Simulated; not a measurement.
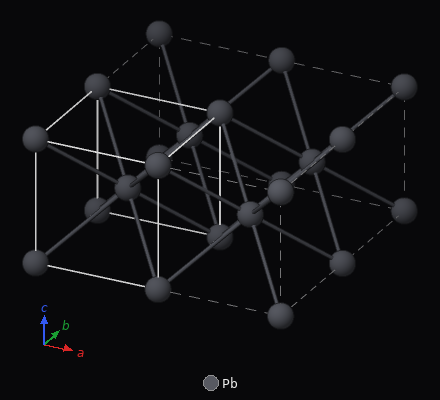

Pb (Im-3m, No. 229): the input geometry of a calculation; the starting structure was generated, so it need not be a known form of this composition.

```cif
data_structure
_symmetry_space_group_name_H-M 'P 1'
_symmetry_Int_Tables_number 1
_cell_length_a 3.9512
_cell_length_b 3.9512
_cell_length_c 3.9512
_cell_angle_alpha 90.000
_cell_angle_beta 90.000
_cell_angle_gamma 90.000
_cell_volume 61.69
loop_
_atom_site_label
_atom_site_type_symbol
_atom_site_fract_x
_atom_site_fract_y
_atom_site_fract_z
_atom_site_occupancy
Pb1 Pb 0.00000 0.00000 0.00000 1
Pb2 Pb 0.50000 0.50000 0.50000 1
```

**What will a HAADF-like image along [211] show? Simulation: incoherent imaging, intensity Z^1.6 per atom, probe width 0.80 Å, thin sample. The probe carries 15 % of its weight in a tail 2.5 times as wide.**

The columns repeat on a rectangular net of 1.14 × 2.79 Å (plane group p2mm). All columns are alike (Pb). The shortest distance between visible columns is 1.14 Å in projection. Along the beam the structure repeats every 9.68 Å (by the cell; the image doesn't show it).

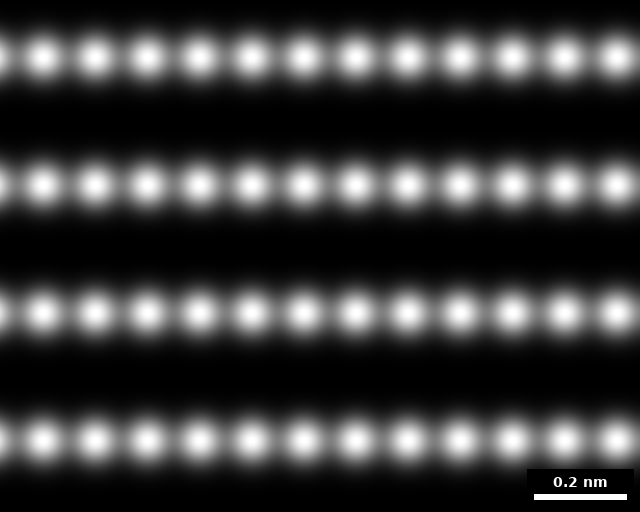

The simulated image.

The r2SCAN single point behind this took 14 s of wall time on 2 threads (processor not recorded). The program was a development build.
